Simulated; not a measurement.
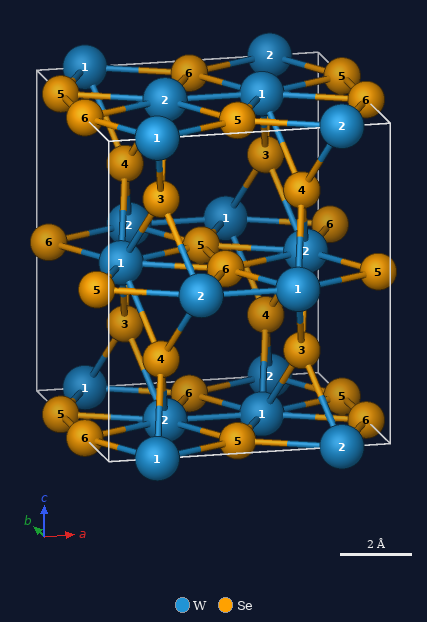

The input geometry (ball-and-stick view of the cell 4 times as large as that of the calculation, set on its symmetry axes, seen slightly off an axis; atoms are numbered from 1 in the order of the input).

**WSe2: geometry relaxation (part 1 of 2)**

WSe2 (Fmmm, 6 atoms in the cell), computed with DFT PBE, scalar-relativistic, plane waves, PAW, no spin polarisation.

The structure was made by a generator; it need not be a known phase. It belongs to a series of runs on one base structure; here: random cell with space group Fmmm (No. 69). Figures and captions count atoms from 1; the log counts them from 0 in places.

Output
```
Engine: dft, x86_64-unknown-linux-gnu
Pseudopotentials: kind: paw
Pseudopotential: W, paw, valence charge 14, recommended cutoff 420 eV (normal), W.paw
Pseudopotential: Se, paw, valence charge 16, recommended cutoff 420 eV (normal), Se.paw
Functional definition: PBE
  parameter kappa = 0.804
  parameter beta = 0.06672455060314922
  exchange = pbe_x(kappa = kappa, mu = beta*pi^2/3)
  correlation = pbe_c(beta = beta)
Crystal: 6 atoms, lattice volume = 158.520 Å³
Basis set: ecut = 420 eV, 3111 PW (Γ), exchange–correlation on 90×90×80 points (8 copies of the dense FFT grid, shifted against one another)
Bands: 56, of which v1, the nominal top of the filled ones, is band 46 counted from 1 (45 counted from 0)
Symmetry: 8 space group operations
Space group: Fmmm (ITA 69), of the structure as read, at distance tolerance 5.4e-5 Å
k-points: 18 of 64
Non-local potential: W, projectors of the file, l = 0: 3, l = 1: 2, l = 2: 2, l = 3: 1
Non-local potential: Se, projectors of the file, l = 0: 2, l = 1: 2, l = 2: 3, l = 3: 1
PAW form: soft (Blöchl's): semilocal exchange-correlation on the pseudo side does not see the compensation charge
PAW one-centre angular grid: W, 590 points (default); XC on 64 Gauss nodes
PAW one-centre angular grid: Se, 590 points (default); XC on 64 Gauss nodes
Initial density: superposition of atomic densities (neutral atoms: chi_scale 0, normalization atom), corrected by the library's trained network
Initial wavefunctions: pseudopotential atomic-orbital guess
Functional: x = pbe(κ = 0.804, μ = 0.2195149727645171), c = pbe(β = 0.06672455060314922)
SCF iter   1: F=—  HF=-42638.258583 eV  |F-HF|=—  |Δ(HF+E_count)|=         —  Δρ=4.82e-3  dr2=2.70e-2  ethr=1.77e-3  ⟨swp⟩=5.7  Hψ=3686  notcnv=0
preconditioner: auto → LDOS  [metal: Δε(μ)=0.063 eV  Ē_g=6.303 eV  σ=0.100 eV  W_gap=0.32  n_scr=34 (ndim 8)  ℏωp=17.7 eV  f_vac=0.047  D(μ)=7.46/eV (n_scr^D=60)  β→1.0]
SCF iter   2: F=—  HF=-42638.264415 eV  |F-HF|=—  |Δ(HF+E_count)|=   5.83e-3  Δρ=2.48e-3  dr2=9.40e-3  ethr=2.94e-5  ⟨swp⟩=2.0  Hψ=1937  notcnv=0  defer=2
SCF iter   3: F=—  HF=-42638.262674 eV  |F-HF|=—  |Δ(HF+E_count)|=   1.74e-3  Δρ=6.94e-4  dr2=6.49e-4  ethr=1.02e-5  ⟨swp⟩=2.0  Hψ=1473  notcnv=0  defer=2
SCF iter   4: F=—  HF=-42638.262642 eV  |F-HF|=—  |Δ(HF+E_count)|=   3.23e-5  Δρ=1.77e-4  dr2=6.35e-5  ethr=7.05e-7  ⟨swp⟩=2.1  Hψ=1278  notcnv=0  defer=2
SCF iter   5: F=—  HF=-42638.262747 eV  |F-HF|=—  |Δ(HF+E_count)|=   1.05e-4  Δρ=4.28e-5  dr2=2.85e-6  ethr=6.90e-8  ⟨swp⟩=2.9  Hψ=1821  notcnv=0  defer=2
SCF iter   6: F=—  HF=-42638.262747 eV  |F-HF|=—  |Δ(HF+E_count)|=   7.73e-8  Δρ=1.42e-5  dr2=4.35e-7  ethr=3.10e-9  ⟨swp⟩=2.0  Hψ=1783  notcnv=0  defer=2
SCF iter   7: F=-42638.262747 eV  HF=-42638.262747 eV  |F-HF|=1.11e-8  |Δ(HF+E_count)|=   7.35e-8  Δρ=3.75e-6  dr2=3.16e-8  ethr=1.09e-10  ⟨swp⟩=8.0  Hψ=3928  notcnv=0
SCF 1 converged in 7 iterations: F = -42638.262747 eV  dr2 = 3.16e-8
  greatest PAW one-centre occupation: 1.000 electrons in one spin orbital (limit 2), on the Se atom at site 5 (counted from 0), in its partial waves of l = 2
relax step   1: F+E_penalty+E_count = -42638.26274660 eV  Δ(F+E_penalty+E_count) = +0.000e0 eV  max|allowed force component| = 2.126e0 eV/Å  Δτ_max = 0.0000 Å  P = -16.932 GPa  Ω = 158.520 Å³  (7 SCF iters, dr2 threshold 1.00e-7 eV, accepted)
Crystal: 6 atoms, lattice volume = 140.979 Å³
Basis set: ecut = 420 eV, 2743 PW (Γ), exchange–correlation on 90×90×80 points (8 copies of the dense FFT grid, shifted against one another)
Initial density: handed on by an earlier stage of this run
Initial wavefunctions: those handed on with the density
iter 1 solved again at ethr=1.68e-3 eV; its pass at ethr=3.10e-3 eV (dr2=1.55e0 eV) is discarded
SCF iter   1: F=—  HF=-42640.834044 eV  |F-HF|=—  |Δ(HF+E_count)|=         —  Δρ=1.91e-2  dr2=1.56e0  ethr=1.68e-3  ⟨swp⟩=1.0  Hψ=4331  notcnv=0
preconditioner: auto → LDOS  [metal: Δε(μ)=0.026 eV  Ē_g=6.934 eV  σ=0.100 eV  W_gap=0.14  n_scr=34 (ndim 8)  ℏωp=18.8 eV  f_vac=0.028  D(μ)=6.43/eV (n_scr^D=60)  β→1.0]
SCF iter   2: F=—  HF=-42640.700624 eV  |F-HF|=—  |Δ(HF+E_count)|=   1.33e-1  Δρ=1.01e-2  dr2=3.62e-1  ethr=1.68e-3  ⟨swp⟩=3.0  Hψ=1573  notcnv=0
SCF iter   3: F=—  HF=-42640.636487 eV  |F-HF|=—  |Δ(HF+E_count)|=   6.41e-2  Δρ=2.44e-3  dr2=2.44e-2  ethr=3.94e-4  ⟨swp⟩=2.2  Hψ=1673  notcnv=0  defer=25
SCF iter   4: F=—  HF=-42640.631576 eV  |F-HF|=—  |Δ(HF+E_count)|=   4.91e-3  Δρ=6.82e-4  dr2=1.27e-3  ethr=2.66e-5  ⟨swp⟩=2.0  Hψ=1329  notcnv=0  defer=25
SCF iter   5: F=—  HF=-42640.631575 eV  |F-HF|=—  |Δ(HF+E_count)|=   1.56e-6  Δρ=1.51e-4  dr2=2.75e-5  ethr=1.38e-6  ⟨swp⟩=2.0  Hψ=1159  notcnv=0  defer=25
SCF iter   6: F=—  HF=-42640.631676 eV  |F-HF|=—  |Δ(HF+E_count)|=   1.01e-4  Δρ=3.75e-5  dr2=1.70e-6  ethr=2.99e-8  ⟨swp⟩=2.0  Hψ=1784  notcnv=0  defer=25
SCF iter   7: F=-42640.631677 eV  HF=-42640.631677 eV  |F-HF|=4.97e-8  |Δ(HF+E_count)|=   3.60e-7  Δρ=1.27e-5  dr2=2.17e-7  ethr=6.52e-10  ⟨swp⟩=9.6  Hψ=4457  notcnv=0
SCF 2 converged in 7 iterations: F = -42640.631677 eV  dr2 = 2.17e-7
[... from here on the iterations of each SCF are left out, up to the last one ...]
relax step   2: F+E_penalty+E_count = -42640.63167657 eV  Δ(F+E_penalty+E_count) = -2.369e0 eV  max|allowed force component| = 1.393e0 eV/Å  Δτ_max = 0.1159 Å  P = -11.299 GPa  Ω = 140.979 Å³  energy of the carried Pulay correction = +1.680e-3 eV  (7 SCF iters, dr2 threshold 6.00e-7 eV, accepted)
Crystal: 6 atoms, lattice volume = 130.254 Å³
Basis set: ecut = 420 eV, 2511 PW (Γ), exchange–correlation on 90×90×80 points (8 copies of the dense FFT grid, shifted against one another)
preconditioner: auto → LDOS  [metal: Δε(μ)=0.012 eV  Ē_g=7.620 eV  σ=0.100 eV  W_gap=0.07  n_scr=34 (ndim 8)  ℏωp=19.5 eV  f_vac=0.025  D(μ)=6.39/eV (n_scr^D=60)  β→1.0]
SCF 3 converged in 8 iterations: F = -42641.535299 eV  dr2 = 1.38e-7
relax step   3: F+E_penalty+E_count = -42641.53529883 eV  Δ(F+E_penalty+E_count) = -9.036e-1 eV  max|allowed force component| = 1.868e0 eV/Å  Δτ_max = 0.0979 Å  P = -1.513 GPa  Ω = 130.254 Å³  energy of the carried Pulay correction = +2.890e-3 eV  (8 SCF iters, dr2 threshold 6.00e-7 eV, accepted)
Crystal: 6 atoms, lattice volume = 122.989 Å³
Basis set: ecut = 420 eV, 2413 PW (Γ), exchange–correlation on 90×90×80 points (8 copies of the dense FFT grid, shifted against one another)
preconditioner: auto → LDOS  [metal: Δε(μ)=0.043 eV  Ē_g=7.994 eV  σ=0.100 eV  W_gap=0.24  n_scr=34 (ndim 8)  ℏωp=20.1 eV  f_vac=0.022  D(μ)=4.91/eV (n_scr^D=42)  β→1.0]
SCF 4 converged in 7 iterations: F = -42642.031760 eV  dr2 = 3.09e-8
relax step   4: F+E_penalty+E_count = -42642.03176009 eV  Δ(F+E_penalty+E_count) = -4.965e-1 eV  max|allowed force component| = 8.534e-1 eV/Å  Δτ_max = 0.0611 Å  P = +2.784 GPa  Ω = 122.989 Å³  energy of the carried Pulay correction = +3.809e-3 eV  (7 SCF iters, dr2 threshold 6.00e-7 eV, accepted)
Crystal: 6 atoms, lattice volume = 121.583 Å³
Basis set: ecut = 420 eV, 2349 PW (Γ), exchange–correlation on 90×90×80 points (8 copies of the dense FFT grid, shifted against one another)
preconditioner: auto → LDOS  [metal: Δε(μ)=0.013 eV  Ē_g=8.047 eV  σ=0.100 eV  W_gap=0.07  n_scr=42 (ndim 8)  ℏωp=20.2 eV  f_vac=0.016  D(μ)=4.30/eV (n_scr^D=26)  β→1.0]
SCF 5 converged in 6 iterations: F = -42642.440294 eV  dr2 = 1.84e-7
relax step   5: F+E_penalty+E_count = -42642.44029445 eV  Δ(F+E_penalty+E_count) = -4.085e-1 eV  max|allowed force component| = 5.019e-1 eV/Å  Δτ_max = 0.0236 Å  P = +1.975 GPa  Ω = 121.583 Å³  energy of the carried Pulay correction = +3.997e-3 eV  (6 SCF iters, dr2 threshold 6.00e-7 eV, accepted)
Crystal: 6 atoms, lattice volume = 120.879 Å³
Basis set: ecut = 420 eV, 2369 PW (Γ), exchange–correlation on 90×90×80 points (8 copies of the dense FFT grid, shifted against one another)
preconditioner: auto → Kerker (q_TF=auto, 2.607 Å⁻¹)  [metal: Δε(μ)=0.052 eV  Ē_g=8.169 eV  σ=0.100 eV  W_gap=0.27  n_scr=34 (ndim 8)  ℏωp=20.3 eV  f_vac=0.009  D(μ)=4.97/eV (n_scr^D=42)]
SCF 6 converged in 7 iterations: F = -42642.893316 eV  dr2 = 3.04e-7
relax step   6: F+E_penalty+E_count = -42642.89331563 eV  Δ(F+E_penalty+E_count) = -4.530e-1 eV  max|allowed force component| = 5.833e-1 eV/Å  Δτ_max = 0.0431 Å  P = +3.858 GPa  Ω = 120.879 Å³  energy of the carried Pulay correction = +4.093e-3 eV  (7 SCF iters, dr2 threshold 6.00e-7 eV, accepted)
Crystal: 6 atoms, lattice volume = 119.390 Å³
Basis set: ecut = 420 eV, 2329 PW (Γ), exchange–correlation on 90×90×80 points (8 copies of the dense FFT grid, shifted against one another)
preconditioner: auto → Kerker (q_TF=auto, 2.612 Å⁻¹)  [metal: Δε(μ)=0.046 eV  Ē_g=8.319 eV  σ=0.100 eV  W_gap=0.25  n_scr=34 (ndim 8)  ℏωp=20.4 eV  f_vac=0.002  D(μ)=4.72/eV (n_scr^D=34)]
SCF 7 converged in 7 iterations: F = -42643.342458 eV  dr2 = 2.55e-7
relax step   7: F+E_penalty+E_count = -42643.34245799 eV  Δ(F+E_penalty+E_count) = -4.491e-1 eV  max|allowed force component| = 9.034e-1 eV/Å  Δτ_max = 0.0160 Å  P = +5.078 GPa  Ω = 119.390 Å³  energy of the carried Pulay correction = +4.298e-3 eV  (7 SCF iters, dr2 threshold 6.00e-7 eV, accepted)
Crystal: 6 atoms, lattice volume = 121.732 Å³
Basis set: ecut = 420 eV, 2387 PW (Γ), exchange–correlation on 90×90×80 points (8 copies of the dense FFT grid, shifted against one another)
preconditioner: auto → Kerker (q_TF=auto, 2.604 Å⁻¹)  [metal: Δε(μ)=0.015 eV  Ē_g=8.319 eV  σ=0.100 eV  W_gap=0.09  n_scr=34 (ndim 8)  ℏωp=20.2 eV  f_vac=0.000  D(μ)=4.80/eV (n_scr^D=36)]
SCF 8 converged in 7 iterations: F = -42643.830118 eV  dr2 = 3.66e-7
relax step   8: F+E_penalty+E_count = -42643.83011809 eV  Δ(F+E_penalty+E_count) = -4.877e-1 eV  max|allowed force component| = 6.924e-1 eV/Å  Δτ_max = 0.0549 Å  P = +4.197 GPa  Ω = 121.732 Å³  energy of the carried Pulay correction = +3.977e-3 eV  (7 SCF iters, dr2 threshold 6.00e-7 eV, accepted)
Crystal: 6 atoms, lattice volume = 124.041 Å³
Basis set: ecut = 420 eV, 2427 PW (Γ), exchange–correlation on 90×90×80 points (8 copies of the dense FFT grid, shifted against one another)
preconditioner: auto → Kerker (q_TF=auto, 2.596 Å⁻¹)  [metal: Δε(μ)=0.015 eV  Ē_g=8.285 eV  σ=0.100 eV  W_gap=0.08  n_scr=36 (ndim 8)  ℏωp=20.0 eV  f_vac=0.000  D(μ)=3.52/eV (n_scr^D=22)]
SCF 9 converged in 7 iterations: F = -42644.324274 eV  dr2 = 7.79e-8
relax step   9: F+E_penalty+E_count = -42644.32427398 eV  Δ(F+E_penalty+E_count) = -4.942e-1 eV  max|allowed force component| = 5.792e-1 eV/Å  Δτ_max = 0.0473 Å  P = +2.502 GPa  Ω = 124.041 Å³  energy of the carried Pulay correction = +3.670e-3 eV  (7 SCF iters, dr2 threshold 6.00e-7 eV, accepted)
Crystal: 6 atoms, lattice volume = 124.294 Å³
Basis set: ecut = 420 eV, 2429 PW (Γ), exchange–correlation on 90×90×80 points (8 copies of the dense FFT grid, shifted against one another)
preconditioner: auto → Resta (q_TF=auto, 2.595 Å⁻¹)  ε∞=6.7  [insulator: Δε(μ)=0.129 eV  Ē_g=8.358 eV  σ=0.100 eV  W_gap=0.64  n_scr=36 (ndim 8)  ℏωp=20.0 eV  f_vac=0.006  D(μ)=1.42/eV (n_scr^D=10)  ε∞_Penn≈6.7]
SCF 10 converged in 7 iterations: F = -42644.695128 eV  dr2 = 2.72e-8
relax step  10: F+E_penalty+E_count = -42644.69512752 eV  Δ(F+E_penalty+E_count) = -3.709e-1 eV  max|allowed force component| = 5.035e-1 eV/Å  Δτ_max = 0.0530 Å  P = +3.318 GPa  Ω = 124.294 Å³  energy of the carried Pulay correction = +3.637e-3 eV  (7 SCF iters, dr2 threshold 6.00e-7 eV, accepted)
Crystal: 6 atoms, lattice volume = 128.294 Å³
Basis set: ecut = 420 eV, 2535 PW (Γ), exchange–correlation on 90×90×80 points (8 copies of the dense FFT grid, shifted against one another)
preconditioner: auto → LDOS  [metal: Δε(μ)=0.028 eV  Ē_g=8.224 eV  σ=0.100 eV  W_gap=0.16  n_scr=36 (ndim 8)  ℏωp=19.7 eV  f_vac=0.019  D(μ)=2.96/eV (n_scr^D=14)  β→1.0]
SCF 11 converged in 7 iterations: F = -42644.812854 eV  dr2 = 2.31e-7
relax step  11: F+E_penalty+E_count = -42644.81285395 eV  Δ(F+E_penalty+E_count) = -1.177e-1 eV  max|allowed force component| = 4.825e-1 eV/Å  Δτ_max = 0.0793 Å  P = -0.803 GPa  Ω = 128.294 Å³  energy of the carried Pulay correction = +3.129e-3 eV  (7 SCF iters, dr2 threshold 6.00e-7 eV, accepted)
Crystal: 6 atoms, lattice volume = 126.995 Å³
Basis set: ecut = 420 eV, 2495 PW (Γ), exchange–correlation on 90×90×80 points (8 copies of the dense FFT grid, shifted against one another)
preconditioner: auto → LDOS  [metal: Δε(μ)=0.069 eV  Ē_g=8.260 eV  σ=0.100 eV  W_gap=0.37  n_scr=32 (ndim 8)  ℏωp=19.8 eV  f_vac=0.014  D(μ)=1.99/eV (n_scr^D=10)  β→1.0]
SCF 12 converged in 7 iterations: F = -42644.837371 eV  dr2 = 1.18e-7
relax step  12: F+E_penalty+E_count = -42644.83737149 eV  Δ(F+E_penalty+E_count) = -2.452e-2 eV  max|allowed force component| = 1.371e-1 eV/Å  Δτ_max = 0.0445 Å  P = -0.176 GPa  Ω = 126.995 Å³  energy of the carried Pulay correction = +3.291e-3 eV  (7 SCF iters, dr2 threshold 6.00e-7 eV, accepted)
Crystal: 6 atoms, lattice volume = 126.997 Å³
Basis set: ecut = 420 eV, 2503 PW (Γ), exchange–correlation on 90×90×80 points (8 copies of the dense FFT grid, shifted against one another)
preconditioner: auto → LDOS  [metal: Δε(μ)=0.031 eV  Ē_g=8.257 eV  σ=0.100 eV  W_gap=0.17  n_scr=32 (ndim 8)  ℏωp=19.8 eV  f_vac=0.015  D(μ)=2.41/eV (n_scr^D=14)  β→1.0]
SCF 13 converged in 6 iterations: F = -42644.839671 eV  dr2 = 6.16e-8
relax step  13: F+E_penalty+E_count = -42644.83967058 eV  Δ(F+E_penalty+E_count) = -2.299e-3 eV  max|allowed force component| = 3.486e-2 eV/Å  Δτ_max = 0.0107 Å  P = -0.030 GPa  Ω = 126.997 Å³  energy of the carried Pulay correction = +3.291e-3 eV  (6 SCF iters, dr2 threshold 6.00e-7 eV, accepted)
Basis set: ecut = 420 eV, 2503 PW (Γ), exchange–correlation on 72×90×90 points (8 copies of the dense FFT grid, shifted against one another)
Initial wavefunctions: pseudopotential atomic-orbital guess (no wavefunctions were taken with the density)
preconditioner: auto → LDOS  [metal: Δε(μ)=0.033 eV  Ē_g=8.258 eV  σ=0.100 eV  W_gap=0.18  n_scr=32 (ndim 8)  ℏωp=19.8 eV  f_vac=0.015  D(μ)=2.38/eV (n_scr^D=12)  β→1.0]
SCF 14 converged in 7 iterations: F = -42645.001056 eV  dr2 = 1.37e-9
relax step  14: F+E_penalty+E_count = -42645.00105601 eV  Δ(F+E_penalty+E_count) = -1.614e-1 eV  max|allowed force component| = 3.025e-2 eV/Å  Δτ_max = 0.0000 Å  P = +1.561 GPa  Ω = 126.997 Å³  stress off target by 4.49e0 GPa  SCF on the basis re-selected at this cell (its energy is not comparable with the rows above)  (7 SCF iters)
basis re-selected at this cell: Δ(F+E_penalty+E_count) = -1.614e-1 eV, ΔP = +1.591 GPa vs the last step (what re-selecting the basis moved, of the pressure what is left beyond the Pulay correction that the steps carried, after the strain that the cell walked since its last selection, with what the two solves' SCF thresholds leave and, on support functions, any second-order correction that the steps lacked; it is no measure of the basis error at this ecutwfc). The dense FFT grid was sized anew with the basis: this SCF ran on 36×45×45 points, the steps before it on 45×45×40, so part of this shift can come from that change (see relax.cell in the input reference). This SCF's stress stands 4.49e0 GPa from its target on what of the cell is left free (relax.cell.stress_tol is 4.00e-1 GPa) and its largest allowed force component is 3.02e-2 eV/Å (relax.f_tol is 4.00e-2 eV/Å): not within both, so this SCF does not close the relaxation
Crystal: 6 atoms, lattice volume = 128.478 Å³
preconditioner: auto → LDOS  [metal: Δε(μ)=0.016 eV  Ē_g=8.220 eV  σ=0.100 eV  W_gap=0.09  n_scr=32 (ndim 8)  ℏωp=19.7 eV  f_vac=0.019  D(μ)=2.93/eV (n_scr^D=14)  β→1.0]
SCF 15 converged in 6 iterations: F = -42645.054690 eV  dr2 = 2.97e-7
relax step  15: F+E_penalty+E_count = -42645.05469003 eV  Δ(F+E_penalty+E_count) = -5.363e-2 eV  max|allowed force component| = 4.221e-2 eV/Å  Δτ_max = 0.0094 Å  P = +0.620 GPa  Ω = 128.478 Å³  energy of the carried Pulay correction = -2.304e-4 eV  (6 SCF iters, dr2 threshold 6.00e-7 eV, accepted)
Crystal: 6 atoms, lattice volume = 129.601 Å³
preconditioner: auto → LDOS  [metal: Δε(μ)=0.033 eV  Ē_g=8.182 eV  σ=0.100 eV  W_gap=0.18  n_scr=32 (ndim 8)  ℏωp=19.6 eV  f_vac=0.021  D(μ)=3.03/eV (n_scr^D=14)  β→1.0]
SCF 16 converged in 6 iterations: F = -42645.061323 eV  dr2 = 7.34e-8
relax step  16: F+E_penalty+E_count = -42645.06132338 eV  Δ(F+E_penalty+E_count) = -6.633e-3 eV  max|allowed force component| = 1.675e-2 eV/Å  Δτ_max = 0.0154 Å  P = +0.003 GPa  Ω = 129.601 Å³  energy of the carried Pulay correction = -3.961e-4 eV  (6 SCF iters, dr2 threshold 6.00e-7 eV, accepted)
iter 1 solved again at ethr=1.65e-7 eV; its pass at ethr=3.10e-3 eV (dr2=1.52e-4 eV) is discarded
SCF iter   1: F=—  HF=-42645.058217 eV  |F-HF|=—  |Δ(HF+E_count)|=         —  Δρ=5.26e-4  dr2=8.17e-6  ethr=1.65e-7  ⟨swp⟩=2.9  Hψ=5901  notcnv=0
preconditioner: auto → LDOS  [metal: Δε(μ)=0.033 eV  Ē_g=8.182 eV  σ=0.100 eV  W_gap=0.19  n_scr=32 (ndim 8)  ℏωp=19.6 eV  f_vac=0.021  D(μ)=3.04/eV (n_scr^D=14)  β→1.0]
SCF iter   2: F=—  HF=-42645.061716 eV  |F-HF|=—  |Δ(HF+E_count)|=   3.50e-3  Δρ=1.20e-5  dr2=4.81e-7  ethr=8.88e-9  ⟨swp⟩=2.0  Hψ=1336  notcnv=0
SCF iter   3: F=—  HF=-42645.061716 eV  |F-HF|=—  |Δ(HF+E_count)|=   6.18e-9  Δρ=1.06e-5  dr2=3.09e-7  ethr=5.23e-10  ⟨swp⟩=2.0  Hψ=1800  notcnv=0
SCF iter   4: F=—  HF=-42645.061716 eV  |F-HF|=—  |Δ(HF+E_count)|=   5.35e-8  Δρ=2.37e-6  dr2=6.20e-9  ethr=3.36e-10  ⟨swp⟩=2.0  Hψ=1208  notcnv=0
SCF iter   5: F=-42645.061716 eV  HF=-42645.061716 eV  |F-HF|=7.64e-10  |Δ(HF+E_count)|=   9.35e-9  Δρ=7.80e-7  dr2=6.91e-10  ethr=4.17e-12  ⟨swp⟩=4.3  Hψ=3655  notcnv=0
SCF 17 converged in 5 iterations: F = -42645.061716 eV  dr2 = 6.91e-10
relax step  17: F+E_penalty+E_count = -42645.06171599 eV  Δ(F+E_penalty+E_count) = -3.926e-4 eV  max|allowed force component| = 1.661e-2 eV/Å  Δτ_max = 0.0000 Å  P = +0.002 GPa  Ω = 129.601 Å³  stress off target by 1.30e-1 GPa  SCF on the basis re-selected at this cell (its energy is not comparable with the rows above)  (5 SCF iters)
```

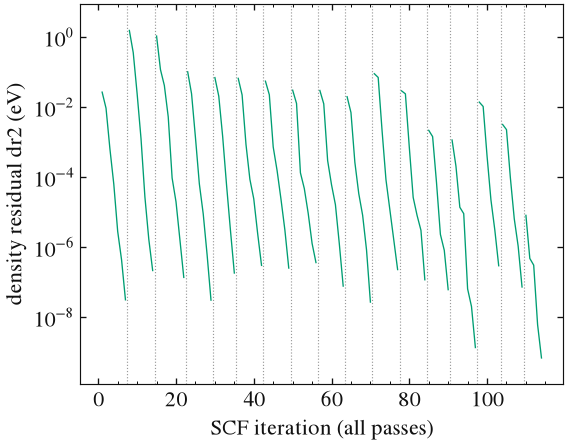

Convergence of the self-consistent field: density residual dr2 against the SCF iteration. The dotted lines part the SCF passes of the relaxation: geometry steps, rejected trials and re-solves on a re-selected basis. The 17 passes take 5 to 8 iterations each, 114 in all.

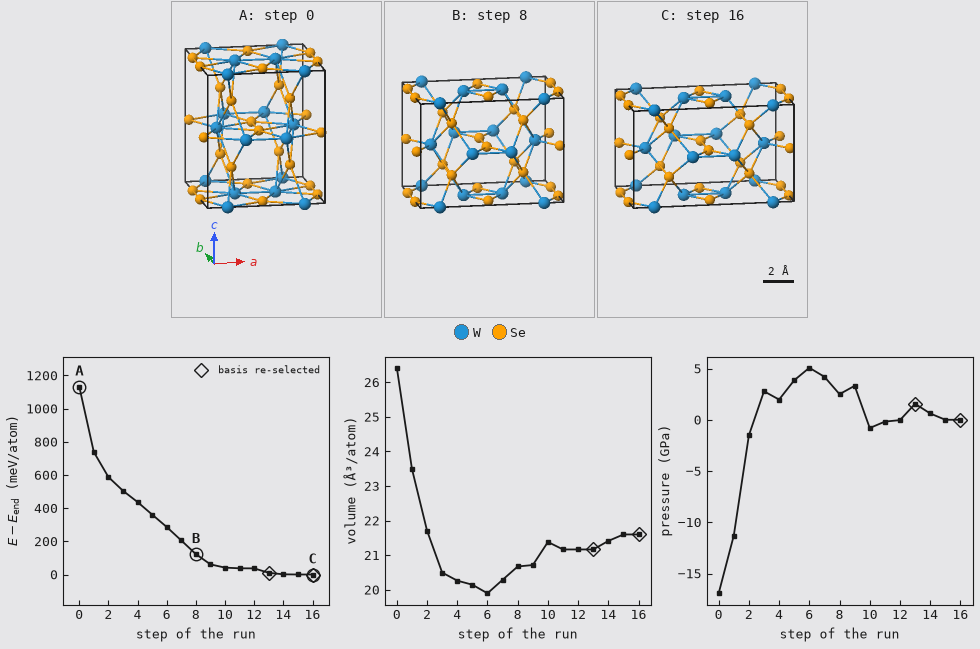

Frames of the relaxation (ball-and-stick view of the cell 4 times as large as that of the calculation, set on its symmetry axes, seen slightly off an axis) above the curves, on which the letters mark them (the first geometry is step 0 here and step 1 in the log).

The PBE cell relaxation behind this (6 atoms in its input) took 7.3 min of wall time on one thread of Intel Xeon at 2.5 GHz (Skylake/Cascade Lake), with a peak memory of 0.52 GiB. Command: `dft run input.yaml --threads 1 --pin off --max-ram 2560MiB --backend cpu --events-out ev --progress --plain --runs-dir out`. The host was shared, and the program was a development build.
